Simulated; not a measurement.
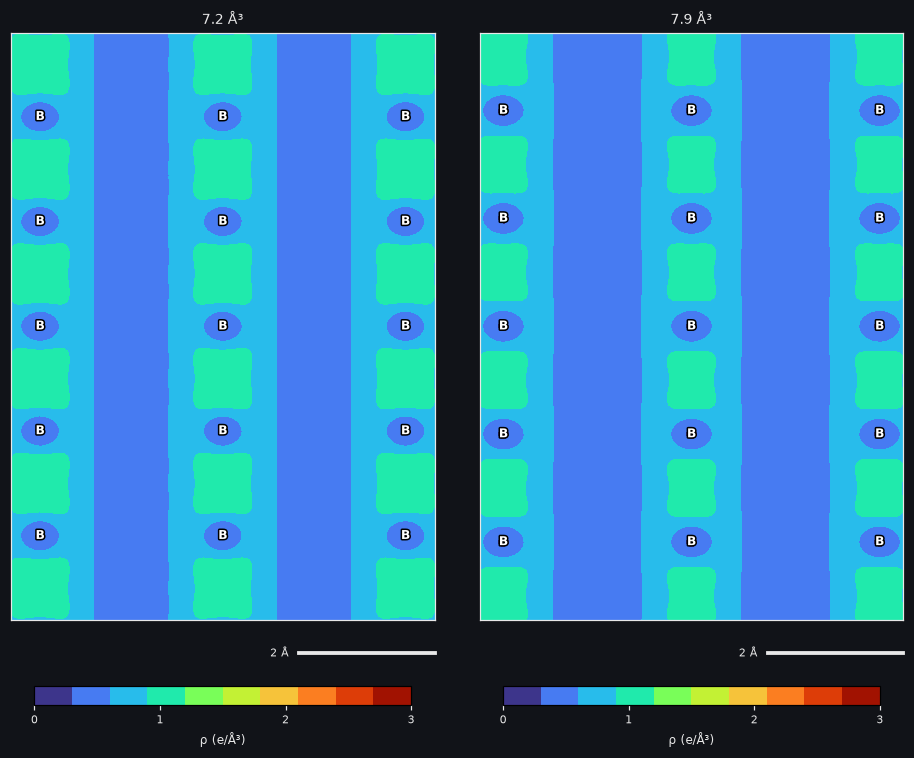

B. The valence pseudo-density of cells scaled evenly to different volumes (given per atom above each panel), on the (11̄0) plane of each (indices in the axes of the cell below), at one length scale and on one colour scale.

A generated structure, not necessarily the stable one.

All numbers below come from DFT, LDA (PW92), plane waves (420 eV) with PAW, scalar-relativistic.

Core electrons are frozen (PAW), and the valence fields are smoothed inside the atomic spheres.

The largest cell:

```
B
1.0
    -2.42911    2.61211    0.78661
     2.61211   -2.42911    0.78661
     1.94039    1.94039   -0.45143
B
2
Cartesian
  2.2695 -2.0865 0.7866
  0.1440 1.9794 0.5609
```

| volume (Å³/atom) | B–B contact in the plane (Å) | ρ at its midpoint (e/Å³) | pressure (GPa) | 
| --- | --- | --- | --- |
| 7.24 | 1.549 | 1.132 | 32.5 | 
| 7.57 | 1.572 | ? | ? | 
| 7.90 | 1.594 | 1.046 | 9.0 | 

> What values belong in the row with question marks?

Over the known rows ln ρ falls by 1.76 per Å of B–B distance (the line through the two), which gives 1.087 e/Å³ at 1.572 Å; the calculation gives 1.088 e/Å³. For the pressure, a straight line in volume between the neighbouring rows gives 20.8 GPa; the calculation gives 19.7, lower because pressure rises ever faster on compression.

Run times: 3 timed runs behind this (inputs of 2 atoms) took 6.1 to 6.2 s of wall time each, on 2 threads of Arm Neoverse V1. The hosts were shared, so the times are rough. The program was a development build.
